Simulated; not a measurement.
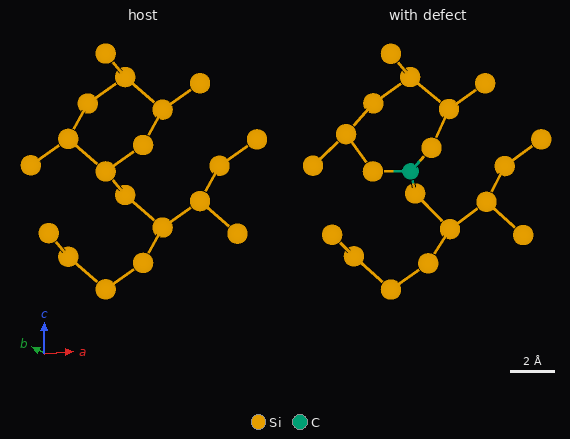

Left: perfect Si. Right: the same region with one point defect, after relaxing the atoms in a supercell of 64 sites. The picture is a ball-and-stick view of the atoms within 6.0 Å of one point, in a slice 3.4 Å thick across the line of sight, seen slightly off an axis.

The calculation used an electronic-structure code, DFT, PBEsol, PAW, plane waves. Settings: plane-wave cutoff 420 eV; k-point mesh 1 × 1 × 1; mesh shifted by (0.25, 0.25, 0.25); collinear spin. Fermi-Dirac smearing of 0.01 eV. A uniform background neutralises the charged cell. The axes drawn are those of the host's conventional cell.

Question: What kind of defect was made?

Answer: An extra carbon atom is put between the host's atoms (an interstitial).

The charge state of the cell is +4.

Question: How does the lattice respond?

Answer: The C atom starts at a place that has, in the undisturbed host, about 10 Si at 2.35 to 2.72 Å around it and ends with 3 Si at 1.78 to 1.85 Å. Of the host's atoms, a silicon atom moves furthest from its site, by 0.84 Å. The C atom itself moves about 1.77 Å from where it was put, the exact value depending on how a shift of the host is counted. The cell ends without a net magnetic moment.

Limits of the set-up: the cell is charged, on a uniform background, and energies carry no finite-size correction.

The PBEsol relaxation behind this (65 atoms in its input) took 13 s on one NVIDIA GB200 GPU, with 8 threads of Arm Neoverse V2. Launch command: `dft run in.yaml --threads 8 --pin off --max-ram 118750MiB --runs-dir r --events-out ev --progress --plain --backend cuda --devices 0, --max-vram 170GiB`. The machine was shared with other jobs. The program was a development build.
